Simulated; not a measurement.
**Geometry relaxation, with input and output: BN (part 1 of 2)**

BN (8 atoms in the cell), computed with DFT PBE+D3(BJ), scalar-relativistic, plane waves, PAW, no spin polarisation.

The structure was made by a generator, so it may or may not be a known phase.

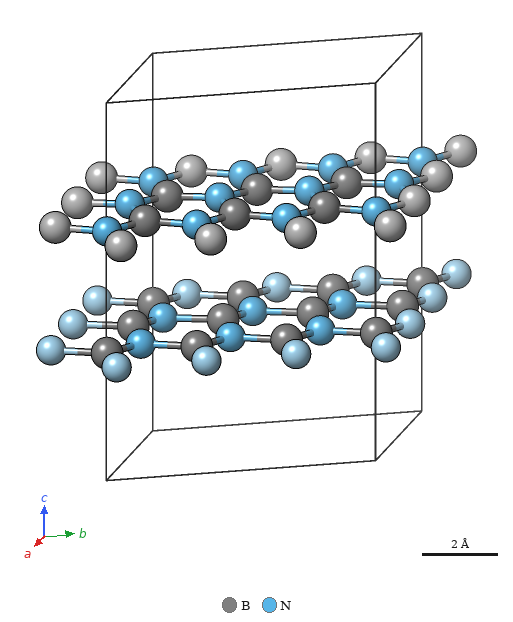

*The structure as given in the input (ball-and-stick view of the 1 × 3 repeat of the cell, with the vacuum cut short, seen slightly off an axis; neighbours outside the cell are drawn fainter).*

The input:
```yaml
crystal:
  lattice:
    - [5.006997982, 0.035494293, 0.0]
    - [-1.2363796014, 2.1526309887, 0.0]
    - [0.0, 0.0, 31.39454344]
  atoms:
    - { symbol: B, position: [0.0270302078, 0.0233662877, 0.2334866728] }
    - { symbol: B, position: [0.4966131101, 0.0412850176, 0.2339365224] }
    - { symbol: B, position: [0.3294099782, 0.3333226606, 0.3398260623] }
    - { symbol: B, position: [0.8340737907, 0.3464105492, 0.3401424576] }
    - { symbol: "N", position: [0.3255521117, 0.2834726088, 0.2325629104] }
    - { symbol: "N", position: [0.8269293595, 0.2957869254, 0.2314963171] }
    - { symbol: "N", position: [-0.0091432257, 0.0044921737, 0.3396309385] }
    - { symbol: "N", position: [0.502868001, 0.0051971103, 0.3423102854] }
  periodic: [true, true, false]
basis:
  ecutwfc: 420
kpoints:
  mp_grid: { grid: [6, 6, 1] }
hamiltonian:
  xc: pbe
  dispersion: d3bj
scf:
  occupations: { method: gaussian, width: 0.1 }
  lower_state_search: "off"
output:
  forces: true
  stress: true
  eigenvalues: true
relax:
  adjacent_minimum: "off"
  f_tol: 0.025
  max_steps: 60
  cell: { stress_2d_tol: 0.08 }
```

Run on 1 thread of Intel Xeon @ 2.70GHz, 189 GiB of memory available, shared host.

Command:
```bash
dft run input.yaml --threads 1 --pin off --max-ram 2560MiB --backend cpu --events-out ev --progress --plain --runs-dir out
```

What the program printed:
```
Engine: dft, x86_64-unknown-linux-gnu
Pseudopotentials: kind: paw
Pseudopotential: B, paw, valence charge 3, recommended cutoff 420 eV (normal), B.paw
Pseudopotential: N, paw, valence charge 5, recommended cutoff 420 eV (normal), N.paw
Functional definition: PBE
  parameter kappa = 0.804
  parameter beta = 0.06672455060314922
  exchange = pbe_x(kappa = kappa, mu = beta*pi^2/3)
  correlation = pbe_c(beta = beta)
Crystal: 8 atoms, lattice volume = 339.755 Å³
Basis set: ecut = 420 eV, 6607 PW (Γ), exchange–correlation on 72×36×432 points (8 copies of the dense FFT grid, shifted against one another)
Bands: 24, of which v1, the nominal top of the filled ones, is band 16 counted from 1 (15 counted from 0)
Symmetry: 1 space group operations
Space group: P1 (ITA 1), of the structure as read, at distance tolerance 7.0e-5 Å
k-points: 20 of 36 (time reversal used)
Non-local potential: B, projectors of the file, l = 0: 2, l = 1: 2, l = 2: 1
Non-local potential: N, projectors of the file, l = 0: 2, l = 1: 2, l = 2: 1
PAW form: soft (Blöchl's): semilocal exchange-correlation on the pseudo side does not see the compensation charge
PAW one-centre angular grid: B, 110 points (default); XC on 64 Gauss nodes
PAW one-centre angular grid: N, 110 points (default); XC on 64 Gauss nodes
Initial density: superposition of atomic densities (neutral atoms: chi_scale 0, normalization atom), corrected by the library's trained network
Initial wavefunctions: pseudopotential atomic-orbital guess
Functional: x = pbe(κ = 0.804, μ = 0.2195149727645171), c = pbe(β = 0.06672455060314922)
SCF iter   1: F=—  HF=-2168.696363 eV  |F-HF|=—  |Δ(HF+E_count)|=         —  Δρ=1.69e-3  dr2=7.00e-3  ethr=1.77e-3  ⟨swp⟩=13.1  Hψ=4062  notcnv=0
preconditioner: auto → Resta (q_TF=auto, 1.840 Å⁻¹)  ε∞=1.6  [insulator: Δε(μ)=3.440 eV  Ē_g=14.427 eV  σ=0.100 eV  W_gap=1.00  n_scr=40 (ndim 8)  ℏωp=11.4 eV  f_vac=0.766  D(μ)=0.00/eV (n_scr^D=0)  ε∞_Penn≈1.6  vacuum switching on, ρ_ref=1.5e-2 e/Å³]
SCF iter   2: F=—  HF=-2168.699184 eV  |F-HF|=—  |Δ(HF+E_count)|=   2.82e-3  Δρ=8.26e-4  dr2=9.66e-4  ethr=2.19e-5  ⟨swp⟩=3.2  Hψ=1178  notcnv=0  defer=7
SCF iter   3: F=—  HF=-2168.700076 eV  |F-HF|=—  |Δ(HF+E_count)|=   8.92e-4  Δρ=3.57e-4  dr2=2.12e-4  ethr=3.02e-6  ⟨swp⟩=2.1  Hψ=750  notcnv=0  defer=7
SCF iter   4: F=—  HF=-2168.700398 eV  |F-HF|=—  |Δ(HF+E_count)|=   3.23e-4  Δρ=8.44e-5  dr2=2.09e-5  ethr=6.63e-7  ⟨swp⟩=3.2  Hψ=934  notcnv=0  defer=7
SCF iter   5: F=—  HF=-2168.700495 eV  |F-HF|=—  |Δ(HF+E_count)|=   9.67e-5  Δρ=2.53e-5  dr2=1.18e-6  ethr=6.52e-8  ⟨swp⟩=2.4  Hψ=745  notcnv=0  defer=26
SCF iter   6: F=—  HF=-2168.700496 eV  |F-HF|=—  |Δ(HF+E_count)|=   1.32e-6  Δρ=7.91e-6  dr2=1.30e-7  ethr=3.67e-9  ⟨swp⟩=3.0  Hψ=931  notcnv=0  defer=35
iter 7 did not close the SCF: its close was put off until two iterations running show no level that it waits for move by more than its bar (scf_convergence_deferred on its scf_iter line)
SCF iter   7: F=-2168.700496 eV  HF=-2168.700496 eV  |F-HF|=5.24e-8  |Δ(HF+E_count)|=   8.04e-8  Δρ=1.42e-6  dr2=5.77e-9  ethr=3.13e-10  ⟨swp⟩=18.2  Hψ=3664  notcnv=0
iter 8 did not close the SCF: its close was put off until two iterations running show no level that it waits for move by more than its bar (scf_convergence_deferred on its scf_iter line)
SCF iter   8: F=-2168.700496 eV  HF=-2168.700496 eV  |F-HF|=1.01e-8  |Δ(HF+E_count)|=   4.41e-8  Δρ=3.92e-7  dr2=4.16e-10  ethr=1.80e-11  ⟨swp⟩=6.7  Hψ=2071  notcnv=0
SCF iter   9: F=-2168.700496 eV  HF=-2168.700496 eV  |F-HF|=1.05e-10  |Δ(HF+E_count)|=   1.01e-8  Δρ=1.61e-7  dr2=8.32e-11  ethr=1.30e-12  ⟨swp⟩=6.1  Hψ=1895  notcnv=0
SCF 1 converged in 9 iterations: F = -2168.700496 eV  dr2 = 8.32e-11
  greatest PAW one-centre occupation: 0.822 electrons in one spin orbital (limit 2), on the N atom at site 4 (counted from 0), in its partial waves of l = 0
relax step   1: F+E_penalty+E_count = -2168.70049650 eV  Δ(F+E_penalty+E_count) = +0.000e0 eV  max|allowed force component| = 8.799e0 eV/Å  Δτ_max = 0.0000 Å  P = +9.495 N/m  Ω = 339.755 Å³  fix = [c, alpha, beta]  reactions: c +0.000 N/m; alpha +0.000, beta +0.000 N/m/rad  (9 SCF iters, dr2 threshold 1.00e-7 eV, accepted)
Crystal: 8 atoms, lattice volume = 343.791 Å³
Basis set: ecut = 420 eV, 6763 PW (Γ), exchange–correlation on 72×36×432 points (8 copies of the dense FFT grid, shifted against one another)
Initial density: handed on by an earlier stage of this run
Initial wavefunctions: those handed on with the density
iter 1 solved again at ethr=1.71e-3 eV; its pass at ethr=3.10e-3 eV (dr2=5.49e-1 eV) is discarded
SCF iter   1: F=—  HF=-2170.101352 eV  |F-HF|=—  |Δ(HF+E_count)|=         —  Δρ=1.21e-2  dr2=5.50e-1  ethr=1.71e-3  ⟨swp⟩=1.4  Hψ=3434  notcnv=0
preconditioner: auto → Resta (q_TF=auto, 1.837 Å⁻¹)  ε∞=1.6  [insulator: Δε(μ)=4.198 eV  Ē_g=14.382 eV  σ=0.100 eV  W_gap=1.00  n_scr=40 (ndim 8)  ℏωp=11.3 eV  f_vac=0.771  D(μ)=0.00/eV (n_scr^D=0)  ε∞_Penn≈1.6  vacuum switching on, ρ_ref=1.5e-2 e/Å³]
SCF iter   2: F=—  HF=-2169.937673 eV  |F-HF|=—  |Δ(HF+E_count)|=   1.64e-1  Δρ=4.03e-3  dr2=3.83e-2  ethr=1.71e-3  ⟨swp⟩=3.8  Hψ=1213  notcnv=0  defer=3
SCF iter   3: F=—  HF=-2169.929852 eV  |F-HF|=—  |Δ(HF+E_count)|=   7.82e-3  Δρ=1.88e-3  dr2=6.51e-3  ethr=1.20e-4  ⟨swp⟩=2.6  Hψ=986  notcnv=0  defer=19
SCF iter   4: F=—  HF=-2169.929569 eV  |F-HF|=—  |Δ(HF+E_count)|=   2.83e-4  Δρ=6.66e-4  dr2=1.26e-3  ethr=2.04e-5  ⟨swp⟩=2.5  Hψ=812  notcnv=0  defer=19
SCF iter   5: F=—  HF=-2169.929342 eV  |F-HF|=—  |Δ(HF+E_count)|=   2.26e-4  Δρ=1.75e-4  dr2=5.04e-5  ethr=3.94e-6  ⟨swp⟩=2.8  Hψ=830  notcnv=0  defer=19
SCF iter   6: F=—  HF=-2169.929436 eV  |F-HF|=—  |Δ(HF+E_count)|=   9.40e-5  Δρ=3.60e-5  dr2=3.15e-6  ethr=1.58e-7  ⟨swp⟩=2.8  Hψ=873  notcnv=0  defer=20
iter 7 did not close the SCF: its close was put off until two iterations running show no level that it waits for move by more than its bar (scf_convergence_deferred on its scf_iter line)
SCF iter   7: F=-2169.929436 eV  HF=-2169.929436 eV  |F-HF|=7.06e-9  |Δ(HF+E_count)|=   5.94e-8  Δρ=1.21e-5  dr2=3.03e-7  ethr=2.50e-9  ⟨swp⟩=16.4  Hψ=3510  notcnv=0
iter 8 did not close the SCF: its close was put off until two iterations running show no level that it waits for move by more than its bar (scf_convergence_deferred on its scf_iter line)
SCF iter   8: F=-2169.929436 eV  HF=-2169.929436 eV  |F-HF|=2.94e-9  |Δ(HF+E_count)|=   8.97e-8  Δρ=2.64e-6  dr2=2.35e-8  ethr=9.47e-10  ⟨swp⟩=4.1  Hψ=1975  notcnv=0
SCF iter   9: F=-2169.929436 eV  HF=-2169.929436 eV  |F-HF|=1.23e-9  |Δ(HF+E_count)|=   6.87e-9  Δρ=1.04e-6  dr2=3.25e-9  ethr=7.36e-11  ⟨swp⟩=2.9  Hψ=1765  notcnv=0
SCF 2 converged in 9 iterations: F = -2169.929436 eV  dr2 = 3.25e-9
  greatest PAW one-centre occupation: 0.804 electrons in one spin orbital (limit 2), on the N atom at site 4 (counted from 0), in its partial waves of l = 0
relax step   2: F+E_penalty+E_count = -2169.92943627 eV  Δ(F+E_penalty+E_count) = -1.229e0 eV  max|allowed force component| = 5.115e0 eV/Å  Δτ_max = 0.0981 Å  P = +0.622 N/m  Ω = 343.791 Å³  energy of the carried Pulay correction = -3.177e-3 eV  fix = [c, alpha, beta]  reactions: c +0.000 N/m; alpha +0.000, beta +0.000 N/m/rad  (9 SCF iters, dr2 threshold 8.00e-7 eV, accepted)
Crystal: 8 atoms, lattice volume = 341.211 Å³
Basis set: ecut = 420 eV, 6667 PW (Γ), exchange–correlation on 72×36×432 points (8 copies of the dense FFT grid, shifted against one another)
iter 1 solved again at ethr=8.16e-4 eV; its pass at ethr=3.10e-3 eV (dr2=2.61e-1 eV) is discarded
SCF iter   1: F=—  HF=-2170.606324 eV  |F-HF|=—  |Δ(HF+E_count)|=         —  Δρ=9.73e-3  dr2=2.61e-1  ethr=8.16e-4  ⟨swp⟩=1.9  Hψ=3326  notcnv=0
preconditioner: auto → Resta (q_TF=auto, 1.839 Å⁻¹)  ε∞=1.6  [insulator: Δε(μ)=4.498 eV  Ē_g=14.445 eV  σ=0.100 eV  W_gap=1.00  n_scr=40 (ndim 8)  ℏωp=11.4 eV  f_vac=0.766  D(μ)=0.00/eV (n_scr^D=0)  ε∞_Penn≈1.6  vacuum switching on, ρ_ref=1.5e-2 e/Å³]
SCF iter   2: F=—  HF=-2170.518093 eV  |F-HF|=—  |Δ(HF+E_count)|=   8.82e-2  Δρ=3.72e-3  dr2=2.94e-2  ethr=8.16e-4  ⟨swp⟩=3.4  Hψ=969  notcnv=0
SCF iter   3: F=—  HF=-2170.510024 eV  |F-HF|=—  |Δ(HF+E_count)|=   8.07e-3  Δρ=1.22e-3  dr2=3.56e-3  ethr=9.19e-5  ⟨swp⟩=3.1  Hψ=1016  notcnv=0
SCF iter   4: F=—  HF=-2170.509446 eV  |F-HF|=—  |Δ(HF+E_count)|=   5.78e-4  Δρ=3.92e-4  dr2=2.89e-4  ethr=1.11e-5  ⟨swp⟩=2.2  Hψ=796  notcnv=0
SCF iter   5: F=—  HF=-2170.509500 eV  |F-HF|=—  |Δ(HF+E_count)|=   5.43e-5  Δρ=1.28e-4  dr2=2.84e-5  ethr=9.02e-7  ⟨swp⟩=3.4  Hψ=992  notcnv=0
SCF iter   6: F=—  HF=-2170.509505 eV  |F-HF|=—  |Δ(HF+E_count)|=   4.11e-6  Δρ=2.12e-5  dr2=9.54e-7  ethr=8.89e-8  ⟨swp⟩=2.8  Hψ=863  notcnv=0
iter 7 did not close the SCF: its close was put off until two iterations running show no level that it waits for move by more than its bar (scf_convergence_deferred on its scf_iter line)
SCF iter   7: F=-2170.509505 eV  HF=-2170.509505 eV  |F-HF|=3.16e-8  |Δ(HF+E_count)|=   4.97e-7  Δρ=7.01e-6  dr2=1.28e-7  ethr=2.50e-9  ⟨swp⟩=12.1  Hψ=3076  notcnv=0
iter 8 did not close the SCF: its close was put off until two iterations running show no level that it waits for move by more than its bar (scf_convergence_deferred on its scf_iter line)
SCF iter   8: F=-2170.509505 eV  HF=-2170.509505 eV  |F-HF|=2.91e-10  |Δ(HF+E_count)|=   1.93e-8  Δρ=1.21e-6  dr2=3.42e-9  ethr=4.00e-10  ⟨swp⟩=2.6  Hψ=1643  notcnv=0
SCF iter   9: F=-2170.509505 eV  HF=-2170.509505 eV  |F-HF|=1.07e-10  |Δ(HF+E_count)|=   1.45e-9  Δρ=3.90e-7  dr2=3.39e-10  ethr=1.07e-11  ⟨swp⟩=1.9  Hψ=1436  notcnv=0
SCF 3 converged in 9 iterations: F = -2170.509505 eV  dr2 = 3.39e-10
  greatest PAW one-centre occupation: 0.797 electrons in one spin orbital (limit 2), on the N atom at site 4 (counted from 0), in its partial waves of l = 0
relax step   3: F+E_penalty+E_count = -2170.50950502 eV  Δ(F+E_penalty+E_count) = -5.801e-1 eV  max|allowed force component| = 8.328e-2 eV/Å  Δτ_max = 0.0891 Å  P = +0.788 N/m  Ω = 341.211 Å³  energy of the carried Pulay correction = -1.150e-3 eV  fix = [c, alpha, beta]  reactions: c +0.000 N/m; alpha -0.000, beta -0.000 N/m/rad  (9 SCF iters, dr2 threshold 8.00e-7 eV, accepted)
Crystal: 8 atoms, lattice volume = 341.985 Å³
Basis set: ecut = 420 eV, 6683 PW (Γ), exchange–correlation on 72×36×432 points (8 copies of the dense FFT grid, shifted against one another)
iter 1 solved again at ethr=4.46e-6 eV; its pass at ethr=3.10e-3 eV (dr2=1.43e-3 eV) is discarded
SCF iter   1: F=—  HF=-2170.510612 eV  |F-HF|=—  |Δ(HF+E_count)|=         —  Δρ=6.81e-4  dr2=1.56e-3  ethr=4.46e-6  ⟨swp⟩=3.4  Hψ=2763  notcnv=0
preconditioner: auto → Resta (q_TF=auto, 1.838 Å⁻¹)  ε∞=1.6  [insulator: Δε(μ)=4.490 eV  Ē_g=14.415 eV  σ=0.100 eV  W_gap=1.00  n_scr=40 (ndim 8)  ℏωp=11.4 eV  f_vac=0.766  D(μ)=0.00/eV (n_scr^D=0)  ε∞_Penn≈1.6  vacuum switching on, ρ_ref=1.5e-2 e/Å³]
SCF iter   2: F=—  HF=-2170.510181 eV  |F-HF|=—  |Δ(HF+E_count)|=   4.31e-4  Δρ=2.60e-4  dr2=1.49e-4  ethr=4.46e-6  ⟨swp⟩=2.4  Hψ=760  notcnv=0
SCF iter   3: F=—  HF=-2170.510227 eV  |F-HF|=—  |Δ(HF+E_count)|=   4.62e-5  Δρ=1.15e-4  dr2=2.52e-5  ethr=4.64e-7  ⟨swp⟩=3.0  Hψ=923  notcnv=0
SCF iter   4: F=—  HF=-2170.510227 eV  |F-HF|=—  |Δ(HF+E_count)|=   7.23e-7  Δρ=3.13e-5  dr2=2.39e-6  ethr=7.89e-8  ⟨swp⟩=2.8  Hψ=963  notcnv=0
SCF iter   5: F=-2170.510226 eV  HF=-2170.510226 eV  |F-HF|=1.74e-8  |Δ(HF+E_count)|=   4.23e-7  Δρ=7.83e-6  dr2=1.40e-7  ethr=2.50e-9  ⟨swp⟩=11.0  Hψ=2923  notcnv=0
SCF 4 converged in 5 iterations: F = -2170.510226 eV  dr2 = 1.40e-7
  greatest PAW one-centre occupation: 0.797 electrons in one spin orbital (limit 2), on the N atom at site 7 (counted from 0), in its partial waves of l = 0
relax step   4: F+E_penalty+E_count = -2170.51022630 eV  Δ(F+E_penalty+E_count) = -7.213e-4 eV  max|allowed force component| = 5.474e-3 eV/Å  Δτ_max = 0.0059 Å  P = -0.036 N/m  Ω = 341.985 Å³  energy of the carried Pulay correction = -1.760e-3 eV  fix = [c, alpha, beta]  reactions: c -0.000 N/m; alpha -0.000, beta -0.000 N/m/rad  (5 SCF iters, dr2 threshold 8.00e-7 eV, accepted)
Crystal: 8 atoms, lattice volume = 341.974 Å³
iter 1 solved again at ethr=1.39e-6 eV; its pass at ethr=3.10e-3 eV (dr2=4.46e-4 eV) is discarded
SCF iter   1: F=—  HF=-2170.510341 eV  |F-HF|=—  |Δ(HF+E_count)|=         —  Δρ=3.68e-4  dr2=4.86e-4  ethr=1.39e-6  ⟨swp⟩=2.5  Hψ=2404  notcnv=0
preconditioner: auto → Resta (q_TF=auto, 1.838 Å⁻¹)  ε∞=1.6  [insulator: Δε(μ)=4.499 eV  Ē_g=14.433 eV  σ=0.100 eV  W_gap=1.00  n_scr=40 (ndim 8)  ℏωp=11.4 eV  f_vac=0.766  D(μ)=0.00/eV (n_scr^D=0)  ε∞_Penn≈1.6  vacuum switching on, ρ_ref=1.5e-2 e/Å³]
SCF iter   2: F=—  HF=-2170.510220 eV  |F-HF|=—  |Δ(HF+E_count)|=   1.21e-4  Δρ=1.36e-4  dr2=4.06e-5  ethr=1.39e-6  ⟨swp⟩=2.5  Hψ=754  notcnv=0
SCF iter   3: F=—  HF=-2170.510202 eV  |F-HF|=—  |Δ(HF+E_count)|=   1.77e-5  Δρ=6.87e-5  dr2=8.39e-6  ethr=1.27e-7  ⟨swp⟩=2.5  Hψ=705  notcnv=0
SCF iter   4: F=—  HF=-2170.510290 eV  |F-HF|=—  |Δ(HF+E_count)|=   8.75e-5  Δρ=6.87e-6  dr2=9.80e-8  ethr=2.62e-8  ⟨swp⟩=2.5  Hψ=815  notcnv=0
SCF iter   5: F=—  HF=-2170.510290 eV  |F-HF|=—  |Δ(HF+E_count)|=   3.61e-8  Δρ=4.08e-6  dr2=5.62e-8  ethr=7.46e-11  ⟨swp⟩=10.7  Hψ=2968  notcnv=0
SCF iter   6: F=-2170.510290 eV  HF=-2170.510290 eV  |F-HF|=3.30e-9  |Δ(HF+E_count)|=   1.60e-8  Δρ=8.95e-7  dr2=4.16e-9  ethr=7.46e-11  ⟨swp⟩=3.3  Hψ=1932  notcnv=0
SCF 5 converged in 6 iterations: F = -2170.510290 eV  dr2 = 4.16e-9
relax step   5: F+E_penalty+E_count = -2170.51028998 eV  Δ(F+E_penalty+E_count) = -6.368e-5 eV  max|allowed force component| = 4.135e-3 eV/Å  Δτ_max = 0.0028 Å  P = -0.023 N/m  Ω = 341.974 Å³  energy of the carried Pulay correction = -1.752e-3 eV  fix = [c, alpha, beta]  reactions: c +0.000 N/m; alpha -0.000, beta -0.000 N/m/rad  (6 SCF iters, dr2 threshold 2.39e-8 eV, accepted)
Initial wavefunctions: pseudopotential atomic-orbital guess (no wavefunctions were taken with the density)
iter 1 solved again at ethr=3.55e-7 eV; its pass at ethr=3.10e-3 eV (dr2=1.13e-4 eV) is discarded
SCF iter   1: F=—  HF=-2170.511991 eV  |F-HF|=—  |Δ(HF+E_count)|=         —  Δρ=3.59e-5  dr2=4.42e-7  ethr=3.55e-7  ⟨swp⟩=5.6  Hψ=5856  notcnv=0
preconditioner: auto → Resta (q_TF=auto, 1.838 Å⁻¹)  ε∞=1.6  [insulator: Δε(μ)=4.499 eV  Ē_g=14.406 eV  σ=0.100 eV  W_gap=1.00  n_scr=40 (ndim 8)  ℏωp=11.4 eV  f_vac=0.766  D(μ)=0.00/eV (n_scr^D=0)  ε∞_Penn≈1.6  vacuum switching on, ρ_ref=1.5e-2 e/Å³]
SCF iter   2: F=—  HF=-2170.512125 eV  |F-HF|=—  |Δ(HF+E_count)|=   1.34e-4  Δρ=1.81e-5  dr2=1.09e-7  ethr=1.38e-9  ⟨swp⟩=3.4  Hψ=1072  notcnv=0
SCF iter   3: F=—  HF=-2170.512159 eV  |F-HF|=—  |Δ(HF+E_count)|=   3.45e-5  Δρ=3.50e-6  dr2=2.09e-8  ethr=3.41e-10  ⟨swp⟩=2.1  Hψ=816  notcnv=0
SCF iter   4: F=—  HF=-2170.512161 eV  |F-HF|=—  |Δ(HF+E_count)|=   1.58e-6  Δρ=4.51e-7  dr2=2.42e-10  ethr=6.55e-11  ⟨swp⟩=3.2  Hψ=984  notcnv=0
SCF iter   5: F=-2170.512161 eV  HF=-2170.512161 eV  |F-HF|=6.70e-10  |Δ(HF+E_count)|=   3.21e-9  Δρ=1.29e-7  dr2=4.41e-11  ethr=1.00e-12  ⟨swp⟩=14.1  Hψ=3141  notcnv=0
SCF 6 converged in 5 iterations: F = -2170.512161 eV  dr2 = 4.41e-11
relax step   6: F+E_penalty+E_count = -2170.51216089 eV  Δ(F+E_penalty+E_count) = -1.871e-3 eV  max|allowed force component| = 4.130e-3 eV/Å  Δτ_max = 0.0000 Å  P = -0.015 N/m  Ω = 341.974 Å³  fix = [c, alpha, beta]  reactions: c +0.000 N/m; alpha -0.000, beta -0.000 N/m/rad  stress off target by 8.36e-2 N/m on what of the cell is left free  SCF on the basis re-selected at this cell (its energy is not comparable with the rows above)  (5 SCF iters)
basis re-selected at this cell: Δ(F+E_penalty+E_count) = -1.871e-3 eV, ΔP = +0.007 N/m vs the last step (what re-selecting the basis moved, of the pressure what is left beyond the Pulay correction that the steps carried, after the strain that the cell walked since its last selection, with what the two solves' SCF thresholds leave and, on support functions, any second-order correction that the steps lacked; it is no measure of the basis error at this ecutwfc). This SCF's stress stands 8.36e-2 N/m from its target on what of the cell is left free (relax.cell.stress_2d_tol is 8.00e-2 N/m) and its largest allowed force component is 4.13e-3 eV/Å (relax.f_tol is 2.50e-2 eV/Å): not within both, so this SCF does not close the relaxation
Crystal: 8 atoms, lattice volume = 341.962 Å³
Basis set: ecut = 420 eV, 6671 PW (Γ), exchange–correlation on 72×36×432 points (8 copies of the dense FFT grid, shifted against one another)
iter 1 solved again at ethr=4.20e-6 eV; its pass at ethr=3.10e-3 eV (dr2=1.34e-3 eV) is discarded
```

Cost: the PBE+D3(BJ) cell relaxation behind this (8 atoms in its input) took 2.5 min on one thread of Intel Xeon at 2.7 GHz. The machine was shared, so the time is rough. The program was a development build.
